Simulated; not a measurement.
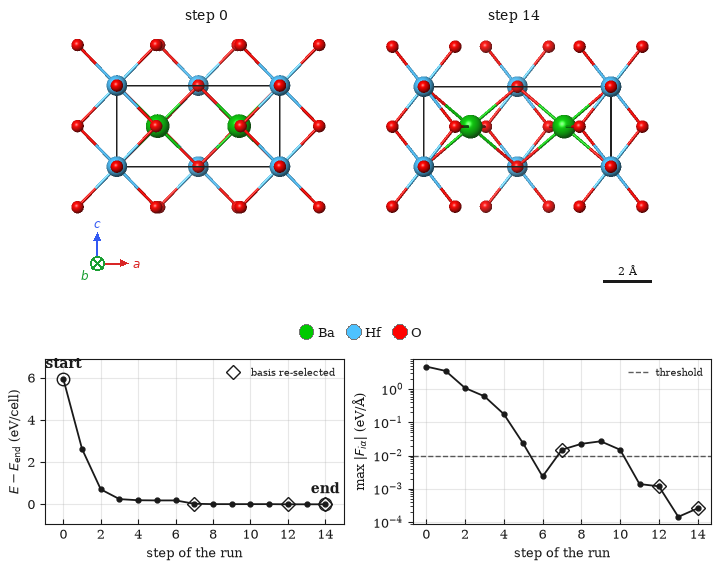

First and last geometry of a relaxation of solid Ba₂HfO₄ (built on the Li2MnBr4-65 type type), with the history of the run. A ball-and-stick model of the conventional cell (2 times the calculation's cell), seen along the b axis. Lengths and directions refer to the drawn axes.

Level of theory: DFT, PBEsol, plane waves, PAW. Settings: plane-wave cutoff 420 eV; k-point mesh 4 × 4 × 6; occupations fermi dirac; smearing width 0.03 eV; no spin polarisation; cell and atoms relaxed; force threshold 0.01 eV/Å; at most 120 steps.

Q: Did the run converge, and what did it change?

A: It converged. The largest moves relative to the cell, 0.58 Å, are those of O atoms. Ba and Hf stay in place. The volume changes by +17.7 %, with a 6.932 → 7.954 Å (+14.7 %), b 9.819 → 10.215 Å (+4.0 %), c 3.447 → 3.401 Å (−1.4 %). Near-neighbour distances that change, for instance: Ba–Ba 3.466 → 3.977 Å, Hf–O 2.392 → 2.067 Å, Hf–O 2.400 → 2.163 Å, Ba–O 2.445 → 2.661 Å. Among the angles between lasting bonds that change: Ba–O–Ba 177.1° → 151.4°, O–Ba–O 87.5° → 68.8°, O–Ba–O 92.5° → 111.2°. The space group stays Cmmm (No. 65). The energy falls by 5.941 eV per cell of the calculation in 11 accepted moves (14 points after the start). Largest force component: 4.8 eV/Å at the start, 0.00026 eV/Å at the end. Pressure: 11.49 GPa at the start and 0.00 GPa at the end. At 3 points the geometry stayed and the basis and grid were re-selected for the new cell (energy shift of 0.158 eV per cell of the calculation at most each time).

```csv
step,"E − E(0), meV/atom","largest force component, eV/Å","pressure, GPa","volume, Å³/atom",note
0,0.00,4.7724,11.49,16.761,
1,-474.01,3.5320,5.27,17.628,
2,-747.41,1.0836,5.77,18.076,
3,-813.56,0.6092,2.94,18.952,
4,-821.19,0.1780,-0.70,19.459,
5,-822.37,0.0231,0.01,19.376,
6,-822.37,0.0024,0.01,19.378,
7,-844.99,0.0150,1.53,19.378,"same geometry, new basis"
8,-847.45,0.0226,0.36,19.647,
9,-847.50,0.0270,-0.03,19.725,
10,-847.49,0.0150,0.01,19.731,
11,-847.50,0.0014,0.00,19.727,
12,-848.64,0.0012,0.03,19.727,"same geometry, new basis"
13,-848.63,0.0001,0.00,19.736,
14,-848.65,0.0003,0.00,19.736,"same geometry, new basis"
```

Timing: the PBEsol relaxation behind this (7 atoms in its input) needed 44 s (wall time) on 4 threads of Arm Neoverse V1, with a peak memory of 0.57 GiB. The command was `dft run input.yaml --threads 4 --pin off --max-ram 4608MiB --backend cpu --events-out ev --progress --plain --runs-dir out`. The host was shared with other jobs. The program was a development build.
